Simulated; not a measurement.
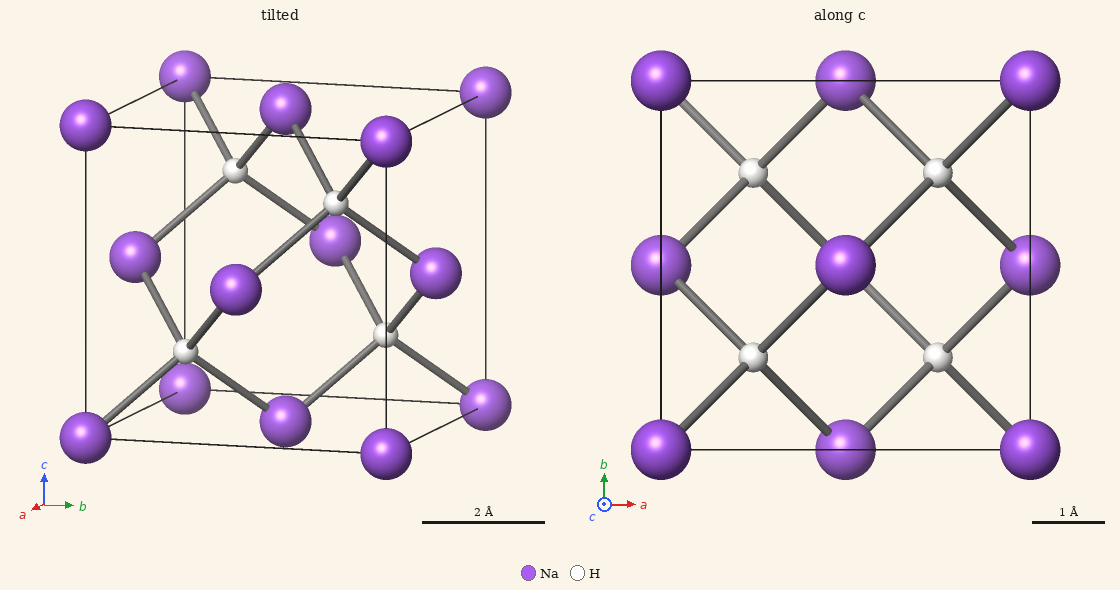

Shown here is a ball-and-stick view of the crystal, taken slightly off an axis and along the c axis. The conventional unit cell is outlined; an atom on or near a face, edge or corner is repeated at each equivalent position.

NaH, zinc blende (sphalerite type), space group F-43m (No. 216), a = 5.194 Å, b = 5.194 Å, c = 5.194 Å, α = 90.00°, β = 90.00°, γ = 90.00°. Source of the structure: a structure type filled with these elements by a generator (whether the compound takes this form wasn't checked). Earlier steps of the study, as a rule a relaxation of our own, may have changed the cell and positions, so they can lie some per cent off the listed ones. An electronic-structure calculation with the program was run on it.

This one geometry was computed with an electronic-structure code (DFT, plane waves, PAW) at six levels of theory: r2SCAN, dielectric-dependent PBE0 (fraction 1/eps_inf of PBE), PBE0, HSE06, PBE and r2SCANh. It was relaxed beforehand with r2SCAN.

How does the band gap change with the level of theory?

PBE: a gap of 3.61 eV, indirect; r2SCAN: a gap of 4.05 eV, indirect; HSE06: a gap of 4.62 eV, indirect; r2SCANh: a gap of 4.65 eV, indirect; PBE0: a gap of 5.32 eV, indirect; dielectric-dependent PBE0 (fraction 1/eps_inf of PBE): a gap of 6.12 eV, indirect.

Collect the results in a table.

| level | cutoff (eV) | k-mesh of the run's cell | gap (eV) | pressure (GPa) |
| --- | --- | --- | --- | --- |
| r2SCAN | 500 | 8×8×8 | 4.05 | 0.0 |
| dielectric-dependent PBE0 (fraction 1/eps_inf of PBE) | 420 | 6×6×6 | 6.12 | 0.0 |
| PBE0 | 420 | 6×6×6 | 5.32 | 0.0 |
| HSE06 | 420 | 6×6×6 | 4.62 | 0.0 |
| PBE | 420 | 8×8×8 | 3.61 | 0.2 |
| r2SCANh | 500 | 6×6×6 | 4.65 | -0.1 |

Gaps are taken on the k-mesh or band path of each run.

Cost: 6 timed runs behind this (inputs of 2 atoms) needed 1.2 to 24 s of wall time each (median 17 s), on 2 threads of Arm Neoverse V1. Of these: PBE band structure, 1.2 s; r2SCAN single point, 1.9 s; PBE0 single point, 17 s; HSE06 single point, 18 s; r2SCANh single point, 24 s. Launch command: `dft run input.yaml --threads 2 --pin off --max-ram 2211MiB --backend cpu --events-out ev --progress --plain --runs-dir out`. This isn't a like-for-like benchmark. The hosts were shared, and the program was a development build.
